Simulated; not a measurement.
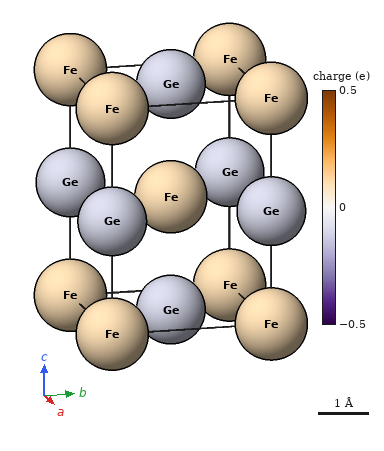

A spheres-only rendering, viewed slightly off an axis. Lines trace the edges of the cell (the run's own, in a reduced setting). The atoms of this FeGe cell are coloured by their Bader charge.

Method used: DFT, PAW plane waves, PBE, spin-orbit. It ran with plane waves up to 420 eV, k-points about 0.33 Å⁻¹ apart, Fermi-Dirac smearing of 0.1 eV, spinor wavefunctions. The state is antiferromagnetic. The pressure of the cell is 15 GPa.

### Which way does the charge move?

Most positive: Fe; most negative: Ge. Charges: about Fe +0.1 e; Ge -0.1 e. Little charge moves, as in a metallic or covalent solid.

The geometry is that of a generated cell, made by putting these elements into a known structure type (the compound may or may not exist in this form), without relaxation. A calculation with the program used it as input.

At this level of theory the cell isn't at rest (compressed, at 15 GPa), so its distances can differ from those at equilibrium, the more so the softer the solid, and its magnetic state may change on relaxation.

Cost: the run behind this (4 atoms in its input) needed 1.9 min of wall time on 2 threads (processor not recorded). The program was a development build.
